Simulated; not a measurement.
**A series of single points on Ir**

System: Ir (P6₃/mmc, 2 atoms in the cell).
Method: DFT, r2SCAN, plane waves (500 eV) with PAW, scalar-relativistic, spin-polarised.

The 5 runs differ only in the geometry, by an even scaling of the cell at fixed fractional positions.

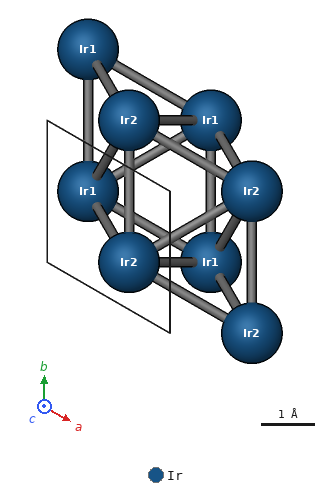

Figure 1. The structure of run 3 (ball-and-stick view of the cell of the calculation, repeated 2 × 2 × 1, along the c axis; atoms are numbered from 1 in the order of the input).

**Input of run 3**
```yaml
crystal:
  lattice:
    - [2.6901075385, 0.0, 0.0]
    - [-1.3450537693, 2.3297014673, 0.0]
    - [0.0, 0.0, 4.3712922314]
  atoms:
    - { symbol: Ir, position: [0.3333333333, 0.6666666667, 0.25], spin: 1.0 }
    - { symbol: Ir, position: [0.6666666667, 0.3333333333, 0.75], spin: 1.0 }
hamiltonian:
  xc: r2scan
  pseudopotentials:
    kind: paw
    paw:
      Ir: "pseudopotentials/Ir.paw"
basis:
  ecutwfc: 500
  fft_grid_basis: typed
kpoints:
  mp_grid: { grid: [15, 15, 8], shift: [0, 0, 0] }
magnetization:
  spin_polarized: true
scf:
  occupations: { method: fermi_dirac, width: 0.05 }
  lower_state_search: "off"
output:
  stress: true
```

Command:
```bash
dft run input.yaml --threads 2 --pin off --max-ram 6144MiB --backend cpu --events-out ev --progress --plain --runs-dir out
```

Run 4 differs from it as follows:
```diff
-    - [2.6901075385, 0.0, 0.0]
-    - [-1.3450537693, 2.3297014673, 0.0]
-    - [0.0, 0.0, 4.3712922314]
+    - [2.7269629065, 0.0, 0.0]
+    - [-1.3634814533, 2.3616191522, 0.0]
+    - [0.0, 0.0, 4.4311803888]
```

**Results, with one run withheld**

| run | volume per atom (Å³) | free energy per atom, from the lowest run given (meV) | pressure (GPa) |
| --- | --- | --- | --- |
| 1 | 12.556 | 282.88 | 65.55 |
| 2 | 13.127 | 99.98 | 38.23 |
| 3 | 13.698 | 3.56 | 16.76 |
| 4 | 14.269 | ? | ? |
| 5 | 14.839 | 0.00 | −13.33 |

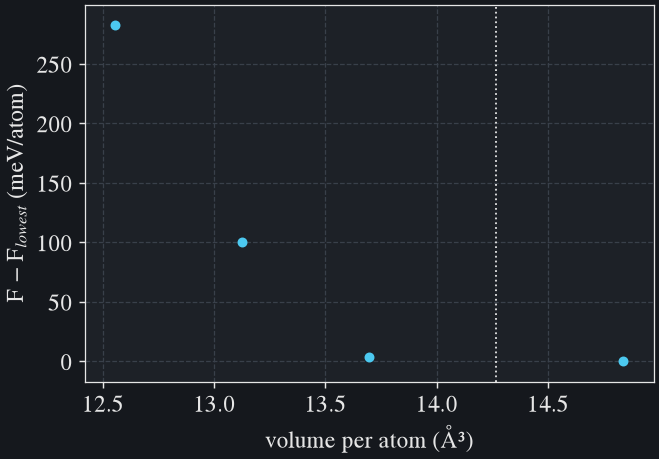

Figure 2. Free energy per atom of the runs given; the dotted line marks run 4.

Estimate the energy of run 4 from the others.

A quadratic polynomial in V^(−2/3) (the Birch–Murnaghan form), fitted to the 4 runs given, misses them by at most 0.79 meV per atom. With x = V^(−2/3) − 0.17627 Å⁻², it reads F = 26.533 + 16960 x + 1.3577e+06 x² (meV per atom). At run 4 it gives −26.43 meV per atom, and the run itself gives −24.88. The slope of the fit gives a pressure −dF/dV of −0.14 GPa there, and the run prints −0.10 GPa. The fit has its minimum at 14.264 Å³ per atom, where V d²F/dV² gives 392 GPa. Cell shape and fractional positions are held, so this is the stiffness under even scaling; the relaxed bulk modulus wasn't computed.

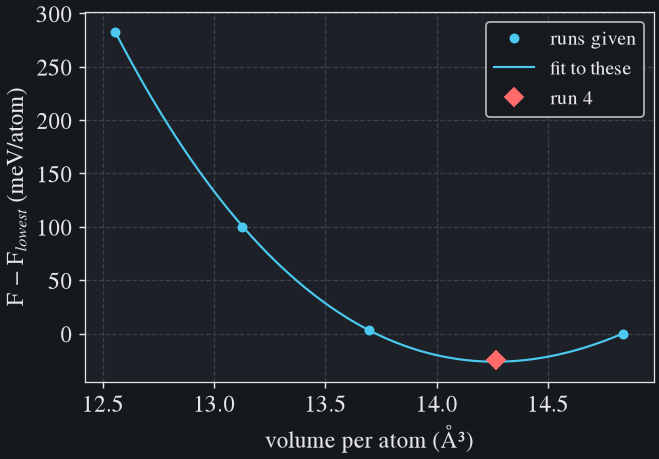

Figure 3. The fit and the withheld run.

**Output, shortened to warnings, some set-up lines, iterations and results (run 4)**
```
WARN: the starting moments were not kept: the SCF closed with an absolute magnetisation of 1.0e-4 μB, where they sum to 2 μB in size (2 sites). That is at most 0.1 of that sum. Measured as dr2_m measures the in/out step, that magnetisation stands 2.5e-9 eV from none, at or under the dr2_threshold of 1.0e-7 eV: it is no larger than a step whose dr2_m would equal this threshold. The system may hold …
Basis set: ecut = 500 eV, 701 PW (Γ), exchange–correlation on 80×80×144 points (64 copies of the dense FFT grid, shifted against one another)
Symmetry: 24 space group operations
k-points: 135 of 1800
Initial density: superposition of atomic densities (chi_scale 0.1, normalization cell)
[...]
SCF iter   1: F=-23897.126149 eV  HF=-23897.008467 eV  |F-HF|=1.18e-1  |Δ(HF+E_count)|=         —  Δρ=5.29e-2 (↑5.29e-2 ↓3.45e-2)  dr2=2.69e-1  dr2_τ=5.11e-2  dr2_m=4.43e-1  …
SCF iter   2: F=-23897.202769 eV  HF=-23897.114939 eV  |F-HF|=8.78e-2  |Δ(HF+E_count)|=   1.06e-1  Δρ=3.88e-2 (↑3.88e-2 ↓2.73e-2)  dr2=1.21e-1  dr2_τ=6.48e-3  dr2_m=2.57e-1  …
SCF iter   3: F=-23897.247845 eV  HF=-23897.170272 eV  |F-HF|=7.76e-2  |Δ(HF+E_count)|=   5.53e-2  Δρ=2.49e-2 (↑2.49e-2 ↓2.39e-2)  dr2=7.11e-3  dr2_τ=4.03e-3  dr2_m=1.52e-1  …
SCF iter   4: F=-23897.257025 eV  HF=-23897.211855 eV  |F-HF|=4.52e-2  |Δ(HF+E_count)|=   4.16e-2  Δρ=1.97e-2 (↑1.80e-2 ↓1.97e-2)  dr2=1.00e-3  dr2_τ=1.84e-3  dr2_m=9.29e-2  …
SCF iter   5: F=-23897.263144 eV  HF=-23897.234709 eV  |F-HF|=2.84e-2  |Δ(HF+E_count)|=   2.29e-2  Δρ=1.50e-2 (↑1.50e-2 ↓1.48e-2)  dr2=2.79e-5  dr2_τ=1.09e-3  dr2_m=5.81e-2  …
[... 9 lines ...]
SCF iter  15: F=-23897.280474 eV  HF=-23897.280474 eV  |F-HF|=4.83e-7  |Δ(HF+E_count)|=   3.41e-5  Δρ=3.78e-6 (↑3.09e-6 ↓3.78e-6)  dr2=2.71e-9  dr2_τ=1.08e-10  dr2_m=3.43e-10 …
SCF iter  16: F=-23897.280474 eV  HF=-23897.280474 eV  |F-HF|=1.51e-7  |Δ(HF+E_count)|=   3.48e-7  Δρ=2.24e-6 (↑1.90e-6 ↓2.24e-6)  dr2=4.22e-10  dr2_τ=1.41e-10  …
SCF iter  17: F=-23897.280474 eV  HF=-23897.280474 eV  |F-HF|=2.00e-8  |Δ(HF+E_count)|=   1.41e-7  Δρ=8.47e-7 (↑8.47e-7 ↓8.35e-7)  dr2=1.31e-10  dr2_τ=1.96e-11  …
SCF iter  18: F=-23897.280474 eV  HF=-23897.280474 eV  |F-HF|=1.30e-8  |Δ(HF+E_count)|=   7.88e-9  Δρ=3.80e-7 (↑3.53e-7 ↓3.80e-7)  dr2=1.45e-11  dr2_τ=4.48e-12  …
SCF 1 converged in 18 iterations: F = -23897.280474 eV  dr2 = 1.45e-11
this state was not tested for a lower state beside it, because the mixer in use, unlike msr1, does not test its closes by its own steps (another_mixer; see scf.mixing.algorithm and scf.lower_state_search)
SCF converged after 18 iterations
Magnetization: -0.0001 μB (17.0000 up, 17.0000 down)
Absolute magnetization: 0.0001 μB (∫|ρ↑−ρ↓|, with the PAW one-centre terms)
Spin contamination: 0.0000 ħ² per cell (⟨S²⟩ above its minimum at these occupations)
Per-site moments (μB) at R_I (Å): [(-4.930011672391165e-5, 1.121181941299489), (-4.930011672392684e-5, 1.121181941299489)]
Free energy (F): -23897.280474 eV
Harris-Foulkes:  -23897.280474 eV  (|F-HF|=1.30e-8)
Internal energy: -23897.260498 eV  (E = F + TS)
E sigma→0 (E₀):  -23897.270486 eV
Entropy (-TS):   -0.019976 eV (-9.988 meV/atom)
Fermi energy:    25.444690 eV
--- Per-component energies (eV) ---
  E_band       = -208.635939
  E_kinetic    = 1246.994078
  E_local      = -2153.309350  (includes V_loc(G=0)·N_el)
  E_nonlocal   = 147.934405
  E_hartree    = 827.349905
  E_xc         = -510.781017
  E_vxc        = -666.990713  (∫ρ·V_xc dr)
  E_paw        = -18499.437130  (= ΣΔE_a)
  E_vpaw       = -479.406037  (= ΣTr[D̂ρ^β])
  E_aug_tail   = -0.000023  (compensation charges beyond the density's cutoff)
  E_vtau       = 41.441836  (kinetic-family band-sum trace: ∫τ·v_τ [+ j·A + Jᵃ·Aᵃ] dr)
  E_ewald      = -4955.377578
  E_core_change = -0.633787  (= ΣΔE_core)
  E_smearing   = -0.019976  (= −TS)
  E_closure    = 0.000000  (closes the sum)
  Σ components = -23897.280474   (vs F -23897.280474, Δ=0.00e0)
--- Stress (GPa, compression-positive) ---
        0.175600      -0.000000       0.000000
       -0.000000       0.175600       0.000000
        0.000000       0.000000      -0.665344
  P = ⅓ Tr σ = -0.1047 GPa (-1.047 kbar)
```

The program warns: starting moments were lost or changed; no lower state was ruled out. Spin–orbit coupling is left out, which matters for Ir.

Cost: 5 timed runs behind this (r2SCAN equation of state; inputs of 2 atoms) took 18 to 27 s of wall time each (median 20 s), on 2 threads of Arm Neoverse V1. The hosts were shared with other jobs. The program was a development build.
